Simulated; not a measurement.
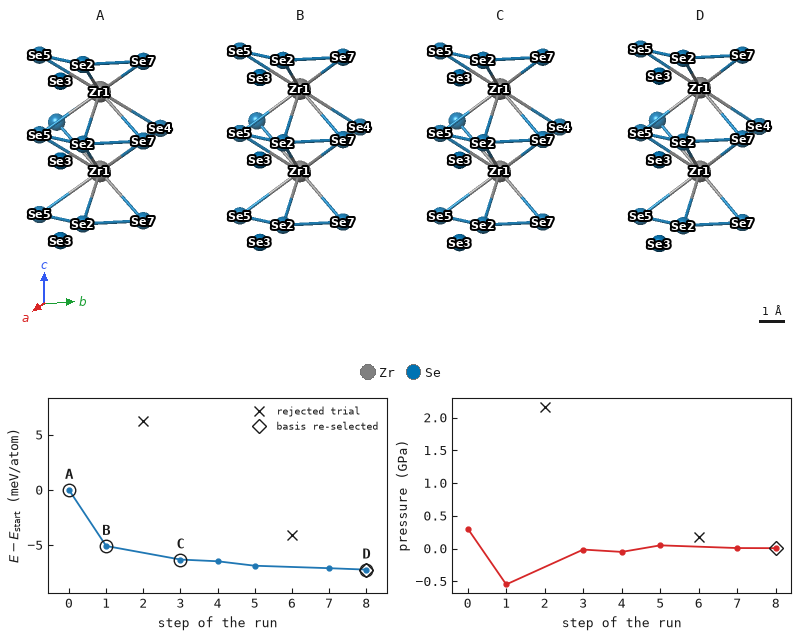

Frames of a relaxation of crystalline ZrSe₆ (a generated structure, set up in P6/mmm), marked on the history of the run. The picture is a ball-and-stick view of the atoms within 5.0 Å of the atom that moves most (axes of the cell of the calculation), seen slightly off an axis.

Method: DFT PBE, scalar-relativistic, plane waves, PAW. (plane-wave cutoff 420 eV; k-point mesh 6 × 6 × 12; occupations gaussian; smearing width 0.1 eV; no spin polarisation; cell and atoms relaxed; force threshold 0.01 eV/Å; at most 80 steps)

### What happens along the run?

The largest moves relative to the cell, 0.088 Å, are those of Se atoms. Zr stays in place. The volume changes by +8.5 %, with a = b 8.389 → 8.528 Å (+1.7 %), c 3.309 → 3.475 Å (+5.0 %). Some distances before and after: Zr–Zr 3.309 → 3.475 Å, Se–Se 2.529 → 2.483 Å, Se–Zr 3.022 → 3.030 Å. Among the angles between lasting bonds that change: Zr–Se–Zr 66.4° → 70.0°. The space group stays P6/mmm (No. 191). Over 5 accepted moves (8 points after the start) the energy falls by 7.2 meV per atom. The largest force component goes from 0.069 to 0.0001 eV/Å. Pressure: 0.30 GPa at the start and 0.01 GPa at the end. The line search rejected the trial steps at points 2, 6 of the run, counted from 0. At 1 point the geometry stayed and the basis and grid were re-selected for the new cell (energy shift of 0.1 meV per atom at most each time). Energy changes below include the shifts from bases selected anew. From step 0 to 1: Se atoms move most (0.04 Å), volume +5.2 %, energy −5.1 meV per atom. From step 1 to 3: Se atoms move most (0.02 Å), volume +0.7 %, energy −1.2 meV per atom. From step 3 to 8: Se atoms move most (0.03 Å), volume +2.5 %, energy −0.9 meV per atom.

Cost: the PBE cell relaxation behind this (7 atoms in its input) took 9.3 min of wall time on one thread of Arm Neoverse V1, with a peak memory of 0.78 GiB. Command: `dft run input.yaml --threads 1 --pin off --max-ram 2048MiB --backend cpu --events-out ev --progress --plain --runs-dir out`. The host was shared, and the program was a development build.
